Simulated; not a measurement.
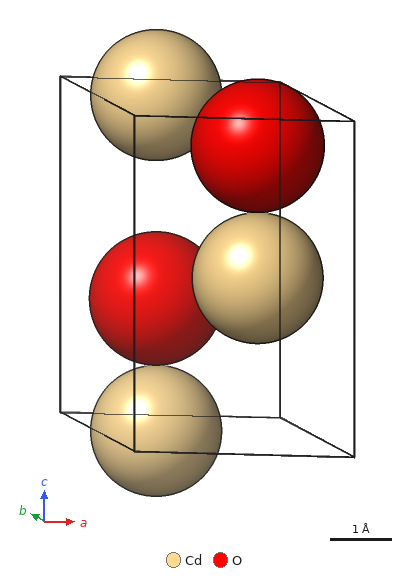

This space-filling model is shown slightly off an axis. The unit cell is drawn as a box.

CdO, a = 3.65 Å, b = 3.57 Å, c = 5.63 Å, α = 90.00°, β = 90.00°, γ = 117.84°.

The calculation used an electronic-structure code, DFT, r2SCAN, plane waves, PAW, with wavefunction cutoff 500 eV, k-points on a 12×12×4 grid, Fermi-Dirac smearing of 0.02 eV, no spin polarisation.

Question: Is it conducting or gapped at this level?

Answer: A semiconductor at this level, with a gap of 0.14 eV, direct.

Question: How far is the cell from zero pressure?

Answer: The computed pressure is -0.1 GPa, close to zero. The stress isn't hydrostatic: its largest component is 0.8 GPa in size.

Provenance: a structure type filled with these elements by a generator (whether the compound takes this form wasn't checked). The cell was then strained or its atoms displaced on purpose. A calculation with the program used it as input.

The r2SCAN single point behind this (4 atoms in its input) took 75 s on 2 threads (processor not recorded). Launch command: `dft run input.yaml --threads 2 --pin off --max-ram 2211MiB --backend cpu --events-out ev --progress --plain --runs-dir out`. The program was a development build.
